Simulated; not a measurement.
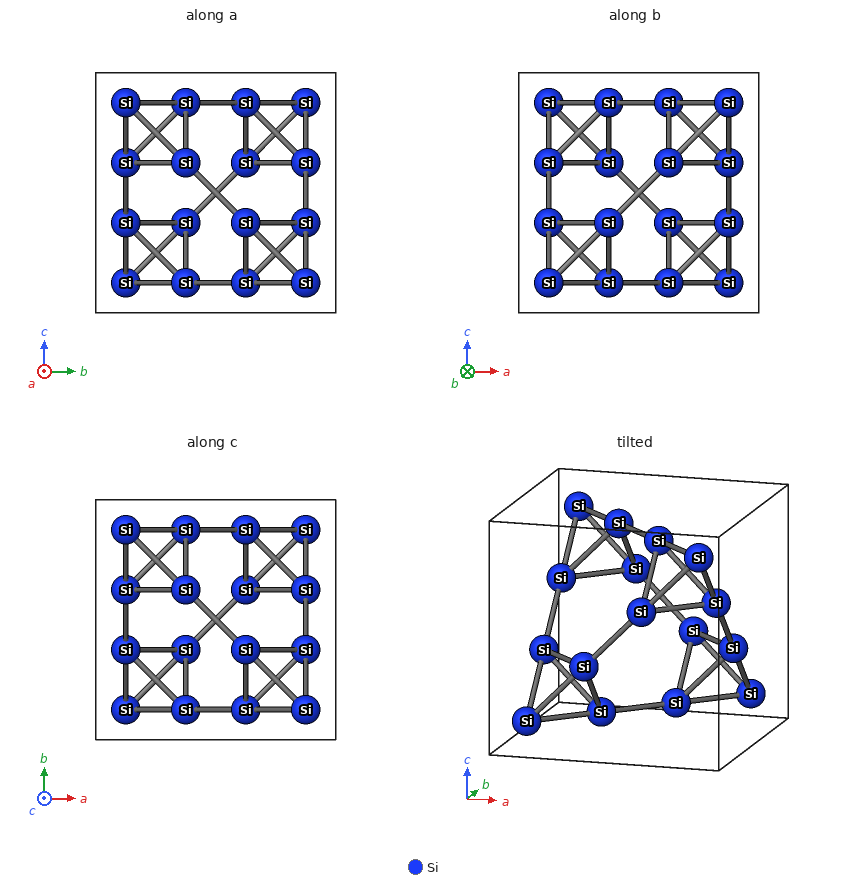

An orthographic ball-and-stick view of the structure, along the a axis, along the b axis, along the c axis and slightly off an axis. The frame is the drawn cell (a repeat of the simulation cell); atoms at its boundary are shown with their periodic copies.

Lattice parameters: a = 7.012 Å, b = 7.012 Å, c = 7.020 Å, α = 90.00°, β = 90.00°, γ = 90.00°. Put a along x and b in the xy plane.

> Convert the drawing into a POSCAR file.

```
Si
1.0
     7.012    0.000    0.000
     0.000    7.012    0.000
     0.000    0.000    7.020
Si
16
Direct
  0.3750 0.1250 0.3750
  0.1250 0.1250 0.1250
  0.1250 0.3750 0.3750
  0.3750 0.3750 0.1250
  0.8750 0.1250 0.8750
  0.6250 0.1250 0.6250
  0.6250 0.3750 0.8750
  0.8750 0.3750 0.6250
  0.8750 0.6250 0.3750
  0.6250 0.6250 0.1250
  0.6250 0.8750 0.3750
  0.8750 0.8750 0.1250
  0.3750 0.6250 0.8750
  0.1250 0.6250 0.6250
  0.1250 0.8750 0.8750
  0.3750 0.8750 0.6250
```

The cell started as a structure type filled with this element by a generator (whether the element takes this form wasn't checked). Cell shown after relaxation with DFT PBE, scalar-relativistic, plane waves, PAW.

Cost: the PBE cell relaxation behind this (4 atoms in its input) needed 2.1 min of wall time on one thread of Arm Neoverse V1, with a peak memory of 0.53 GiB. Launch command: `dft run input.yaml --threads 1 --pin off --max-ram 2560MiB --backend cpu --events-out ev --progress --plain --runs-dir out`. The host was shared, so the time is rough. The program was a development build.
